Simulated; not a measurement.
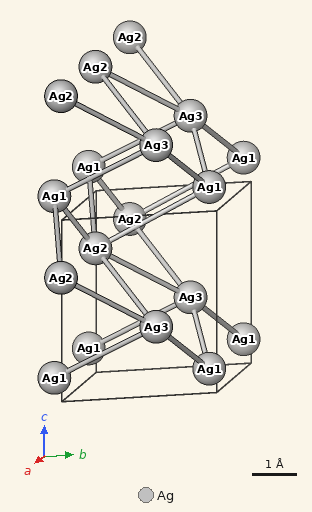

Starting structure of a crystal of Ag (built on the Se_154 type) (coarse preliminary run). The picture is a ball-and-stick view of the cell of the calculation, repeated 2 × 1 × 2 with one cell outlined, seen slightly off an axis.

Case: Se type (P3_221, No. 154).

Level of theory: DFT PBE, scalar-relativistic, plane waves, PAW.

Input
```yaml
crystal:
  lattice:
    - [3.7755814834, 0.0, 0.0]
    - [-1.8877907417, 3.2697494787, 0.0]
    - [0.0, 0.0, 4.2907746784]
  atoms:
    - { symbol: Ag, position: [0.217, 0.0, 0.1666666667] }
    - { symbol: Ag, position: [0.0, 0.217, 0.8333333333] }
    - { symbol: Ag, position: [0.783, 0.783, 0.5] }
basis:
  ecutwfc: 420
kpoints:
  mp_grid: { grid: [6, 6, 4] }
hamiltonian:
  xc: pbe
scf:
  occupations: { method: gaussian, width: 0.1 }
  lower_state_search: "off"
output:
  forces: true
  stress: true
  eigenvalues: true
relax:
  adjacent_minimum: "off"
  f_tol: 0.04
  max_steps: 70
  cell: { stress_tol: 0.4 }
```

> Where does the relaxation end?

The energy falls by 3430 meV per atom in 14 accepted moves (16 points after the start). The largest force component goes from 19 to 0.0024 eV/Å. The pressure goes from 91.59 to −0.02 GPa. At 2 points the geometry stayed and the basis and grid were re-selected for the new cell (energy shift of 33.6 meV per atom at most each time). The largest moves relative to the cell, 0.54 Å, are those of Ag1, Ag2 and Ag3. Ag1 goes along +a. The volume changes by +2.4 %, with a = b 3.776 → 4.628 Å (+22.6 %), c 4.291 → 2.925 Å (−31.8 %). Near-neighbour distances that change, for instance: Ag1–Ag1 4.291 → 2.925 Å, Ag1–Ag2 2.015 → 2.845 Å, Ag1–Ag2 (another image) 3.006 → 2.844 Å. Among the angles between lasting bonds that change: Ag2–Ag1–Ag3 104.8° → 71.1°, Ag2–Ag1–Ag2 77.8° → 108.9°, Ag2–Ag1–Ag3 99.9° → 71.1°. The space group (tolerance 0.01 Å) goes from P3_221 (No. 154) to R-3m (No. 166). The run took roughly 50 core-seconds on a shared host.

Final geometry:

```
Ag
1.0
     4.62816    0.00000    0.00000
    -2.31408    4.00810    0.00000
     0.00000    0.00000    2.92534
Ag
3
Direct
  0.33340 0.00000 0.16667
  0.00000 0.33340 0.83333
  0.66660 0.66660 0.50000
```

After the run, drawn alike:

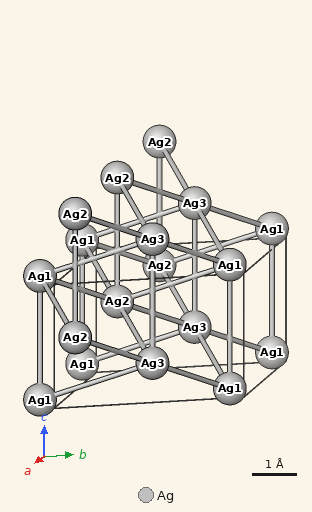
